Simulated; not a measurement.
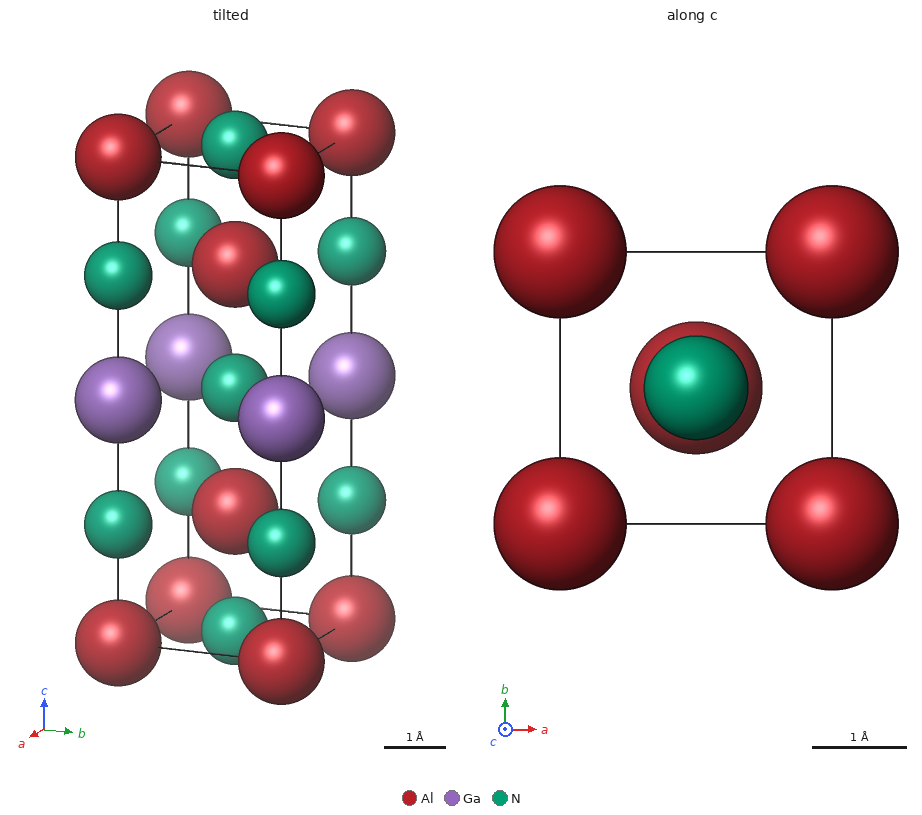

Spheres-only drawing of the structure, looking slightly off an axis and along the c axis. The parallelepiped is the conventional unit cell. Cell: a = 2.91 Å, b = 2.91 Å, c = 8.26 Å, α = 90.00°, β = 90.00°, γ = 90.00°.

The initial geometry was a structure type filled with these elements by a generator (whether the compound takes this form wasn't checked). Earlier steps of the study may have refined or changed the cell and positions. An electronic-structure calculation with the program was run on it.

Q: Describe the arrangement of the atoms.

A: Formula: Al3GaN4. It belongs to space group P4/mmm (No. 123) and has a primitive tetragonal lattice. Content of the cell: 3 Al, 1 Ga, 4 N (Z = 1). Al bonds to six N in an octahedral arrangement at about 2.0 to 2.1 Å. The neighbours of Ga are six N in an octahedral arrangement at about 2.1 Å. N takes three kinds of site: 2g with five Al and one Ga in an octahedral arrangement (about 2.1 Å to Al, 2.1 Å to Ga); 1c with six Al in an octahedral arrangement at about 2.0 Å; 1d with four Ga and two Al in an octahedral arrangement (about 2.1 Å to Ga, 2.1 Å to Al).

Results below were computed with an electronic-structure code, DFT PBE, scalar-relativistic, plane waves, PAW; the settings were a basis cut at 420 eV, k-grid 10×10×4, Gaussian smearing of 0.02 eV, no spin polarisation.

Q: Is it conducting or gapped at this level?

A: A semiconductor at this level, with a gap of 2.31 eV, indirect.

Q: What net charge does each kind of atom have (Bader)?

A: Al +2.48 e; Ga +1.68 e; N -2.48 to -1.94 e.

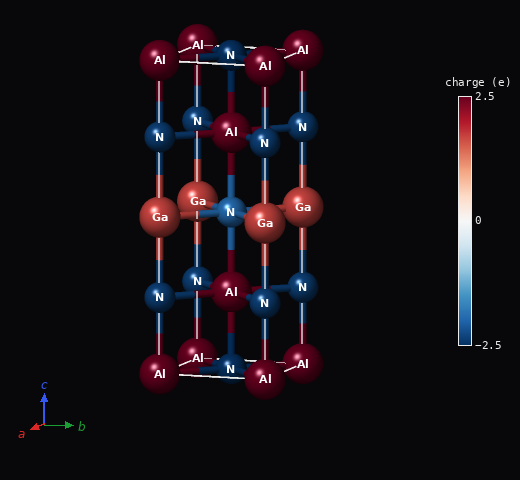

The atoms coloured by those charges. The run's cell of 8 atoms is drawn.

Q: Do the forces and the stress vanish for this geometry?

A: Yes. All forces vanish to within 0.01 eV/Å. The pressure is 0.0 GPa, close to zero.

Timing: the PBE single point behind this (8 atoms in its input) took 3.5 min on one thread of Intel Xeon at 2.5 GHz (Skylake/Cascade Lake), with a peak memory of 0.52 GiB. The command was `dft run input.yaml --threads 1 --pin off --max-ram 2560MiB --backend cpu --events-out ev --progress --plain --runs-dir out`. The host was shared with other jobs. The program was a development build.
